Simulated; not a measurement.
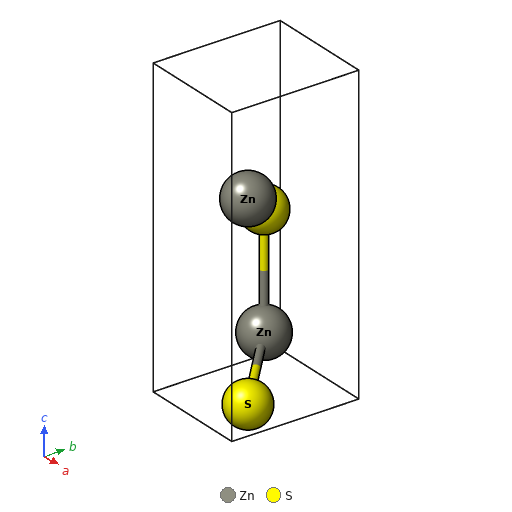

System: ZnS, space group P6_3mc (No. 186) (cell built by us, not taken from a database). The picture shows the cell.

Input of the run:
```
crystal:
  lattice:
    - [3.8451087687, 0.0, 0.0]
    - [-1.9225543844, 3.329961874, 0.0]
    - [0.0, 0.0, 6.3054886726]
  atoms:
    - { symbol: Zn, position: [0.6666666667, 0.3333333333, 0.6453889565] }
    - { symbol: Zn, position: [0.3333333333, 0.6666666667, 0.1453889565] }
    - { symbol: S, position: [0.6666666667, 0.3333333333, 0.0199026125] }
    - { symbol: S, position: [0.3333333333, 0.6666666667, 0.5199026125] }
basis:
  ecutwfc: 420
kpoints:
  mp_grid: { grid: [12, 12, 4] }
hamiltonian:
  xc: pbe
scf:
  occupations: { method: fixed }
output:
  forces: true
  stress: true
  eigenvalues: true
  polarization: {}
elastic:
  mode: relaxed_ion
  stencil: two_point
```

Run as:
```bash
dft run input.yaml --threads 1 --pin off --max-ram 2560MiB --backend cpu --events-out ev --progress --plain --runs-dir out
```

Calculation: proper piezoelectric stress tensor of an insulator from Berry phases at small strains, Voigt columns xx yy zz yz xz xy, Cartesian axes of the cell vectors; plane waves with PAW datasets, Γ-centred k mesh. Level: PBE, no spin polarisation.

wave cutoff 420 eV; k mesh 12×12×4; occupations fixed; pressure 0 GPa; ions relaxed; strain amplitude 0.002.

Predict the piezoelectric tensor e in Voigt notation.

The largest components, equal in size at 0.100 C/m², are e31 and e32. Five components exceed 1 % of the largest: e15 = −0.058, e24 = −0.058, e31 = −0.100, e32 = −0.100, e33 = 0.075 C/m².

```json
{"": "x", "xx": "0.000", "yy": "0.000", "zz": "0.000", "yz": "0.000", "xz": "-0.058", "xy": "0.000"}
{"": "y", "xx": "0.000", "yy": "0.000", "zz": "0.000", "yz": "-0.058", "xz": "0.000", "xy": "0.000"}
{"": "z", "xx": "-0.100", "yy": "-0.100", "zz": "0.075", "yz": "0.000", "xz": "0.000", "xy": "0.000"}
```

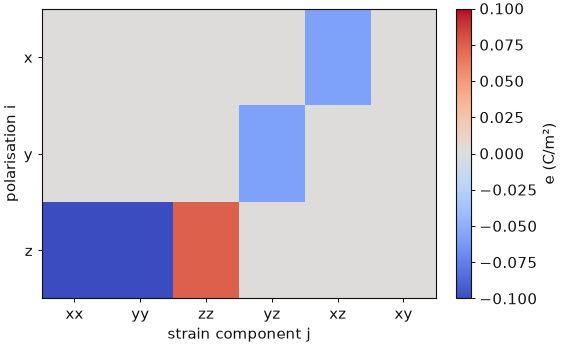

Time and hardware: the PBE elastic-constant run behind this (4 atoms in its input) took 14 min (wall time) on one thread of Arm Neoverse V1, with a peak memory of 0.66 GiB. The host was shared, and the program was a development build.
